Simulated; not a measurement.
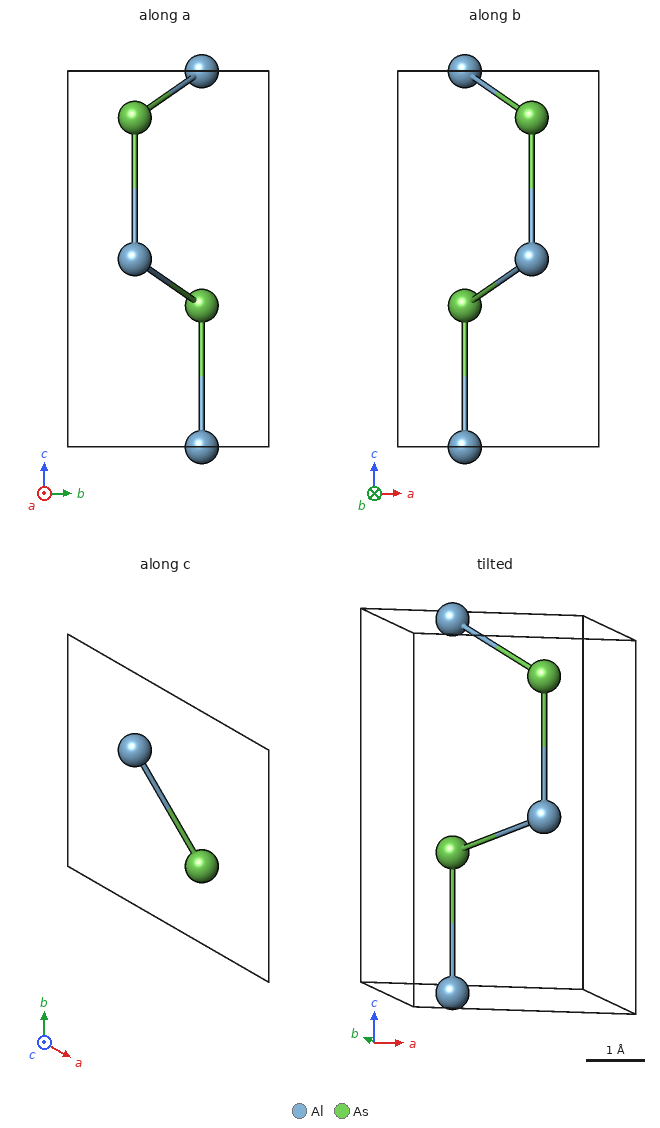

An orthographic ball-and-stick view of the structure, along the a axis, along the b axis, along the c axis and slightly off an axis. The parallelepiped is the conventional unit cell.

Lattice parameters: a = 4.047 Å, b = 4.047 Å, c = 6.556 Å, α = 90.00°, β = 90.00°, γ = 120.00°. Put a along x and b in the xy plane.

Transcribe the picture into a POSCAR file.

```
Al As
1.0
     4.047    0.000    0.000
    -2.024    3.505    0.000
     0.000    0.000    6.556
Al As
2 2
Direct
  0.3333 0.6667 0.9992
  0.6667 0.3333 0.4992
  0.3333 0.6667 0.3758
  0.6667 0.3333 0.8758
```

Its origin is a structure type filled with these elements by a generator (whether the compound takes this form wasn't checked). The cell was then strained or its atoms displaced on purpose. A calculation with the program used it as input.

The HSE06 single point behind this (4 atoms in its input) needed 36 s on one NVIDIA H100 GPU, with 2 threads of AMD EPYC 7R13 (Zen 3). The host was shared with other jobs. The program was a development build.
